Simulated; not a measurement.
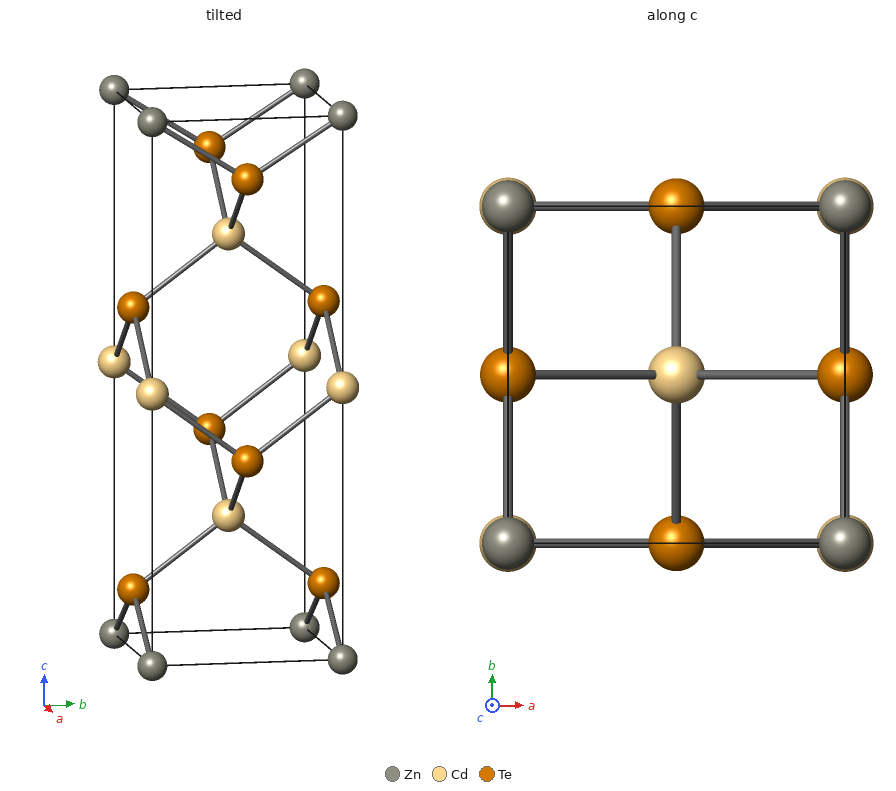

Ball-and-stick representation of a periodic structure, projected slightly off an axis and along the c axis. One conventional unit cell is outlined, and atoms on its boundary appear in each equivalent place.

ZnCd3Te4, space group P-4m2 (No. 115), a = 4.596 Å, b = 4.596 Å, c = 13.060 Å, α = 90.00°, β = 90.00°, γ = 90.00°. The structure comes from a structure type filled with these elements by a generator (whether the compound takes this form wasn't checked). Earlier steps of the study, as a rule a relaxation of our own, may have changed the cell and positions, so they can lie some per cent off the listed ones. A calculation with the program used it as input.

This one geometry was computed with an electronic-structure code (DFT, plane waves, PAW) at three levels of theory: LDA, r2SCAN and PBE.

> Which level gives the highest pressure at this volume, and what does that say about its equilibrium volume?

Highest: PBE (0.0 GPa), which points to the largest equilibrium volume. Lowest, with the smallest volume: LDA (-3.7 GPa). Levels within 0.5 GPa of each other can't be told apart.

> How does the band gap change with the level of theory?

LDA: a gap of 0.39 eV, direct; PBE: a gap of 0.64 eV, direct; r2SCAN: a gap of 1.14 eV, direct.

> Collect the results in a table.

| level | cutoff (eV) | k-mesh of the run's cell | gap (eV) | pressure (GPa) |
| --- | --- | --- | --- | --- |
| LDA | 420 | 6×6×2 | 0.39 | -3.7 |
| r2SCAN | 500 | 6×6×2 | 1.14 | -1.1 |
| PBE | 420 | 6×6×2 | 0.64 | 0.0 |

Gaps are taken on the k-mesh, the band path or extra points of each run.

Wall-clock times with 8 atoms in the input: LDA single point, 44 s; PBE single point, 49 s; r2SCAN single point, 64 s. They ran on 4 threads of Intel Xeon 6975P-C (Granite Rapids). Launch command: `dft run input.yaml --threads 4 --pin off --max-ram 8192MiB --backend cpu --events-out ev --progress --plain --runs-dir out`. The times give a sense of scale, and aren't a controlled comparison. The hosts were shared, and the program was a development build.
